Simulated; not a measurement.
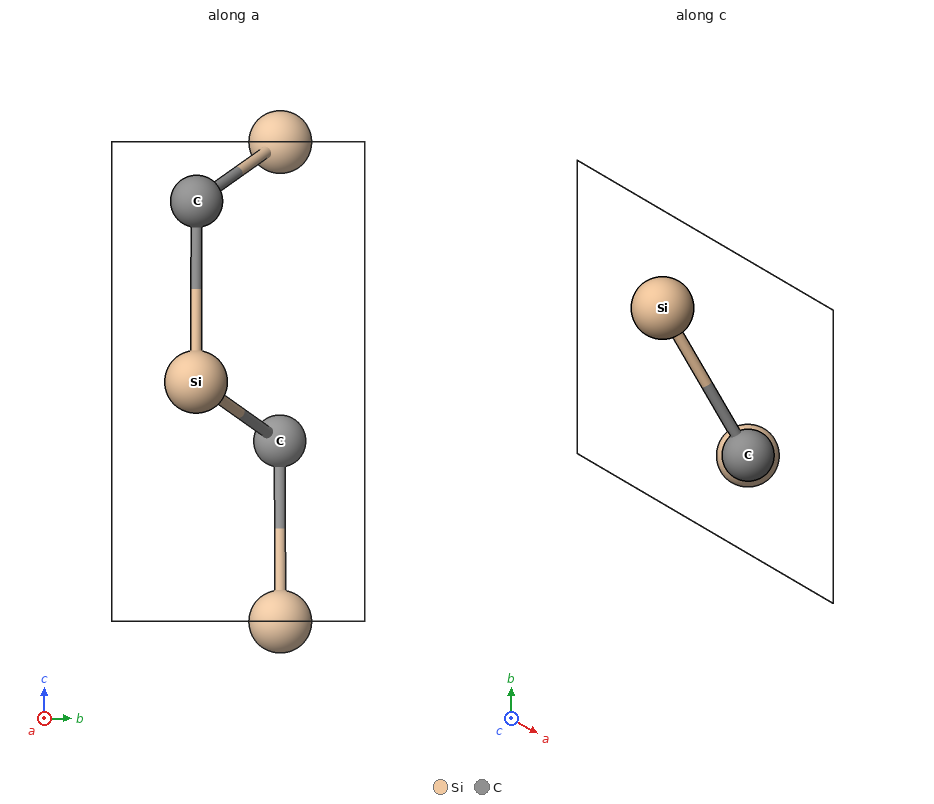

A ball-and-stick picture of a crystal structure, seen along the a axis and along the c axis. Thin lines show the simulation cell, with boundary atoms drawn in all their periodic places.

This input was run:
```yaml
crystal:
  lattice:
    - [3.1214865869, 0.0, 0.0]
    - [-1.5607432935, 2.6633366324, 0.0]
    - [0.0, 0.0, 5.0481080951]
  atoms:
    - { symbol: Si, position: [0.3332112295, 0.6664224589, -0.0007552593] }
    - { symbol: Si, position: [0.6667887705, 0.3335775411, 0.4992447407] }
    - { symbol: C, position: [0.3321751076, 0.6643502152, 0.3757552593] }
    - { symbol: C, position: [0.6678248924, 0.3356497848, 0.8757552593] }
kpoints:
  mp_grid: { grid: [12, 12, 6] }
  band_path:
    path:
      - [0.0, 0.0, 0.0]
      - [0.5, 0.0, 0.0]
      - [0.3333333333, 0.3333333333, 0.0]
      - [0.0, 0.0, 0.5]
      - [0.5, 0.0, 0.5]
      - [0.3333333333, 0.3333333333, 0.5]
      - [0.328125, 0.335938, 0.0]
    npoints: 1
hamiltonian:
  xc: r2scan
scf:
  occupations: { method: fixed }
  n_extra_bands: 5
output:
  forces: true
  stress: true
  eigenvalues: true
```
Run as:
```sh
dft run input.yaml --threads 2 --pin off --max-ram 2211MiB --backend cpu --events-out ev --progress --plain --runs-dir out
```

Run with an electronic-structure code, DFT, r2SCAN, plane waves, PAW and these settings: 500 eV cutoff, the zone sampled with 12×12×6 points, no spin polarisation.

### What is the electronic character?

A semiconductor at this level, with a gap of 2.67 eV, indirect; the smallest direct gap is 4.31 eV.

### What is the computed pressure?

The computed pressure is -3.3 GPa (stretched: it would shrink). The stress isn't hydrostatic: its largest component is 7.7 GPa in size.

Origin of the cell: a structure type filled with these elements by a generator (whether the compound takes this form wasn't checked). The cell was then strained or its atoms displaced on purpose. The program was used for an electronic-structure calculation on it.

Cost: the r2SCAN single point behind this (4 atoms in its input) needed 22 s of wall time on 2 threads of Arm Neoverse N1. The host was shared with other jobs. The program was a development build.
